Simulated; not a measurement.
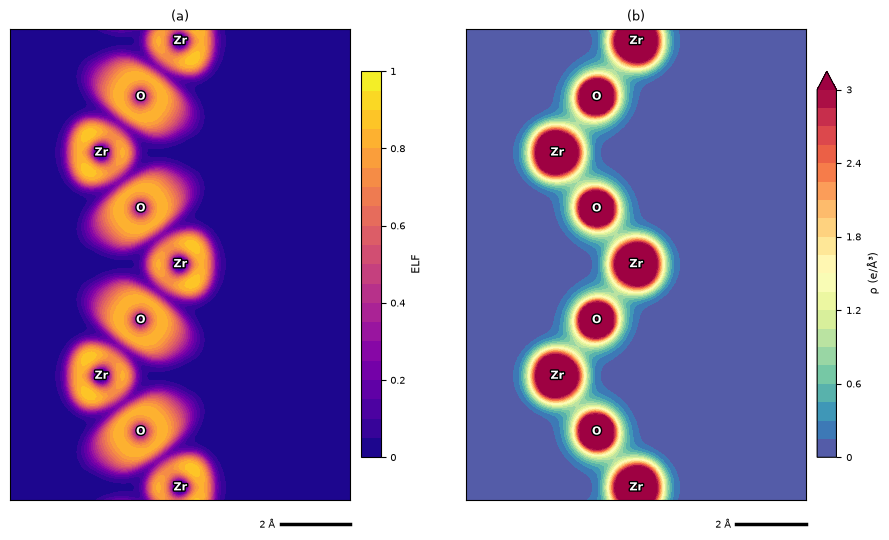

The picture shows: ZrO$_{2}$. (a) electron localisation function; (b) valence charge density (pseudo) on the (011) plane of the conventional cell.

Space group Fd-3m; a structure generated by program, which may or may not match a known phase.

Method: DFT PBE, scalar-relativistic, plane waves, PAW.

Core electrons are frozen (PAW), and the valence fields are smoothed inside the atomic spheres.

Input file:

```
crystal:
  lattice:
    - [0.0, 4.5405432256, 4.5405432256]
    - [4.5405432256, 0.0, 4.5405432256]
    - [4.5405432256, 4.5405432256, 0.0]
  atoms:
    - { symbol: Zr, position: [0.5, 0.5, 0.5] }
    - { symbol: Zr, position: [0.75, 0.75, 0.75] }
    - { symbol: O, position: [0.625, 0.125, 0.625] }
    - { symbol: O, position: [0.625, 0.625, 0.625] }
    - { symbol: O, position: [0.125, 0.625, 0.625] }
    - { symbol: O, position: [0.625, 0.625, 0.125] }
basis:
  ecutwfc: 420
kpoints:
  mp_grid: { grid: [4, 4, 4] }
  band_path:
    path:
      - [[0.0, 0.0, 0.0], [0.5, 0.0, 0.5], [0.625, 0.25, 0.625]]
      - [[0.375, 0.375, 0.75], [0.0, 0.0, 0.0], [0.5, 0.5, 0.5], [0.5, 0.25, 0.75], [0.5, 0.0, 0.5]]
    npoints: 14
hamiltonian:
  xc: pbe
scf:
  occupations: { method: gaussian, width: 0.02 }
  n_extra_bands: 15
output:
  forces: true
  stress: true
  eigenvalues: true
  populations: true
  dos: { projected: true, de: 0.02, nscf_kmesh: { grid: [6, 6, 6] } }
  bader: true
  write_density: true
  write_potential: true
  elf: true
  volumetric_format: npy
```

Command:

```sh
dft run input.yaml --threads 1 --pin off --max-ram 2560MiB --backend cpu --events-out ev --progress --plain --runs-dir out
```

Below, planes, directions and counts refer to the conventional cell (a = 9.08 Å, b = 9.08 Å, c = 9.08 Å, α = 90.00°, β = 90.00°, γ = 90.00°).

Question: Interpret the plot.

Answer: The plane passes through Zr and O nuclei. Zr–O (1.97 Å): the density is about 0.92 e/Å³ at the midpoint; the ELF peaks at about 0.80 in the valence shell of O, 0.6 Å from its nucleus, and drops to about 0.25 between the two atoms: no localised pair shows between them. The density dies away to nearly zero in the voids. The features right at Zr lie inside the PAW spheres, where the map follows smoothed inner orbitals and isn't to be read closely.

Time and hardware: the PBE single point behind this (6 atoms in its input) took 70 s on one thread of Arm Neoverse V1, with a peak memory of 0.57 GiB. The host was shared, and the program was a development build.
